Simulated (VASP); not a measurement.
# A series of single points on TiSi₂

System: TiSi₂ (P6/mmm, 3 atoms in the cell).
Method: Kohn-Sham DFT of a periodic cell, PBE, VASP PAW PBE potentials, recommended, no spin polarisation (VASP 6.6.1).

The 7 runs differ only in the geometry, by an even scaling of the cell at fixed fractional positions. The structure was built on a prototype by a generator; it need not be a known phase.

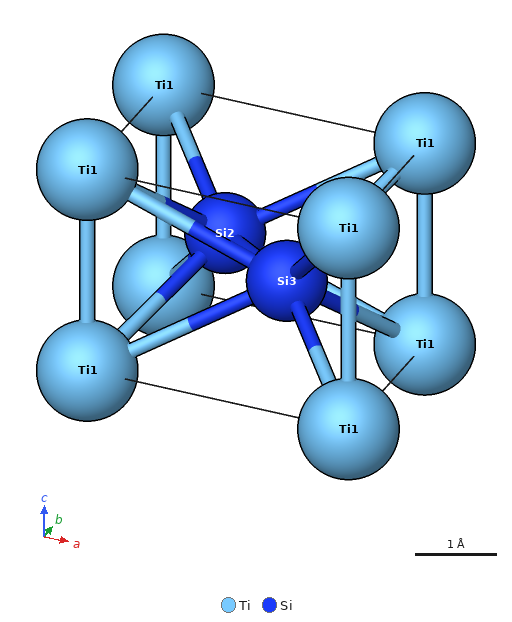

Figure 1. The structure of run 4 (ball-and-stick view of the cell of the calculation, seen slightly off an axis; atoms are numbered from 1 in the order of the input).

## INCAR of run 4
```
SYSTEM = TiSi2
ALGO = Normal ; EDIFF = 1E-7
ENCUT = 520 ; GGA = PE
ISIF = 2 ; ISMEAR = -1
LASPH = .True. ; LCHARG = .True.
LELF = .True. ; LREAL = .False.
LVHAR = .True. ; LWAVE = .False.
NBANDS = 17 ; NELM = 60
PREC = Accurate ; SIGMA = 0.05
```

## KPOINTS of run 4
```
k-points
0
Gamma
  7 7 10
  0 0 0
```

## POSCAR of run 4
```
TiSi2
1.0
    4.3746400000      0.0000000000      0.0000000000
   -2.1873200000      3.7885500000      0.0000000000
    0.0000000000      0.0000000000      2.5610100000
Ti Si
1 2
Direct
    0.0000000000      0.0000000000      0.0000000000
    0.3333300000      0.6666700000      0.5000000000
    0.6666700000      0.3333300000      0.5000000000
```

Command:
```bash
cat potpaw_PBE.64/Ti_sv/POTCAR potpaw_PBE.64/Si/POTCAR > POTCAR
mpirun -np 1 vasp_std > vasp.out
```

Lattice vectors (Å) and fractional positions of run 4:
```
   4.374640    0.000000    0.000000
  -2.187320    3.788550    0.000000
   0.000000    0.000000    2.561010
Ti  0.000000  0.000000  0.000000
Si  0.333330  0.666670  0.500000
Si  0.666670  0.333330  0.500000
```

Run 5 has the same physical settings and fractional positions; its lattice vectors (Å) are:
```
   4.403612    0.000000    0.000000
  -2.201806    3.813640    0.000000
   0.000000    0.000000    2.577971
```

## Results, with one run withheld

| run | volume per atom (Å³) | free energy per atom, from the lowest run given (meV) | pressure (GPa) |
| --- | --- | --- | --- |
| 1 | 13.299 | 22.71 | 9.21 |
| 2 | 13.582 | 9.48 | 5.71 |
| 3 | 13.865 | 2.11 | 2.56 |
| 4 | 14.148 | 0.00 | −0.25 |
| 5 | 14.431 | ? | ? |
| 6 | 14.714 | 9.27 | −4.90 |
| 7 | 14.997 | 19.58 | −6.81 |

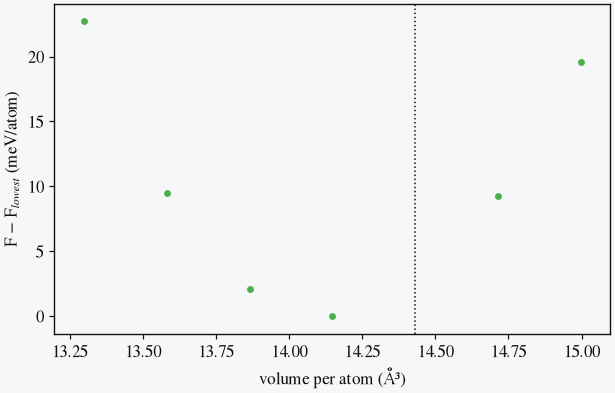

Figure 2. Free energy per atom of the runs given; the dotted line marks run 5.

What should run 5 give?

A cubic polynomial in V^(−2/3) (the Birch–Murnaghan form), fitted to the 6 runs given, misses them by at most 0.02 meV per atom. With x = V^(−2/3) − 0.17150 Å⁻², it reads F = 0.075525 + 353.24 x + 4.502e+05 x² + 1.2929e+06 x³ (meV per atom). At run 5 it gives 2.57 meV per atom, and the run itself gives 2.57. The slope of the fit gives a pressure −dF/dV of −2.66 GPa there, and the run prints −2.73 GPa. The two needn't agree exactly: the fit is approximate, and the printed stress carries an error of its own. The fit has its minimum at 14.129 Å³ per atom, where V d²F/dV² gives 132 GPa. Cell shape and fractional positions are held, so this is the stiffness under even scaling; the relaxed bulk modulus wasn't computed.

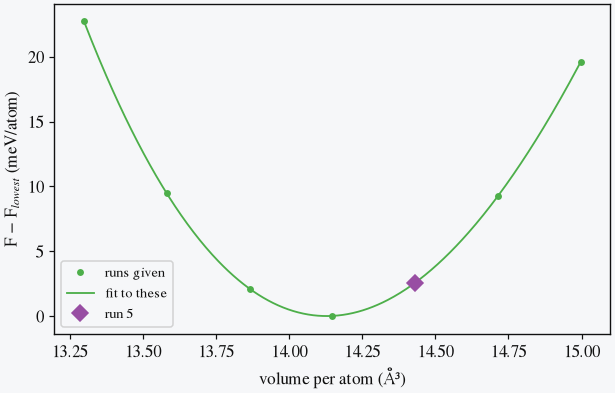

Figure 3. The fit and the withheld run.

## OSZICAR and lines of OUTCAR (run 5)
```
N       E                     dE             d eps       ncg     rms          rms(c)
DAV:   1     0.129862942202E+03    0.12986E+03   -0.95491E+03  3264   0.120E+03
DAV:   2    -0.126001343967E+02   -0.14246E+03   -0.13892E+03  3422   0.312E+02
DAV:   3    -0.209068367859E+02   -0.83067E+01   -0.81068E+01  4901   0.700E+01
DAV:   4    -0.211422046171E+02   -0.23537E+00   -0.23455E+00  3953   0.106E+01
DAV:   5    -0.211495973453E+02   -0.73927E-02   -0.73901E-02  4900   0.180E+00    0.115E+01
DAV:   6    -0.204232198279E+02    0.72638E+00   -0.24554E+01  4199   0.345E+01    0.707E+00
DAV:   7    -0.194601615821E+02    0.96306E+00   -0.67600E+00  4180   0.194E+01    0.375E+00
DAV:   8    -0.194399967519E+02    0.20165E-01   -0.74185E-01  3904   0.729E+00    0.170E+00
DAV:   9    -0.194109583804E+02    0.29038E-01   -0.17395E-01  3858   0.374E+00    0.349E-01
DAV:  10    -0.194113078735E+02   -0.34949E-03   -0.50446E-03  4025   0.514E-01    0.142E-01
DAV:  11    -0.194113070216E+02    0.85188E-06   -0.59592E-04  4271   0.169E-01    0.618E-02
DAV:  12    -0.194113191764E+02   -0.12155E-04   -0.51226E-05  4052   0.643E-02    0.152E-02
DAV:  13    -0.194113193704E+02   -0.19402E-06   -0.37722E-06  4135   0.126E-02    0.422E-03
DAV:  14    -0.194113194448E+02   -0.74388E-07   -0.31284E-07  3547   0.535E-03
   1 F= -.19411319E+02 E0= -.19402222E+02  d E =-.181951E-01
[... from OUTCAR:]
  free energy    TOTEN  =       -19.41131944 eV
  energy without entropy =      -19.39312435  energy(sigma->0) =      -19.40222190
 E-fermi :  10.3130     XC(G=0): -11.5846     alpha+bet :-17.5683
  free  energy   TOTEN  =       -19.4113194448 eV
  energy  without entropy=      -19.3931243528  energy(sigma->0) =      -19.40222190
```

Wall time of the runs with 3 atoms in the input: PBE equation of state (6 runs), 32 to 50 s each; PBE single point, 49 s. They ran on one MPI rank of Intel Xeon Platinum 8488C (Sapphire Rapids). The times give a sense of scale, and aren't a controlled comparison. The hosts were shared, so the times are rough.
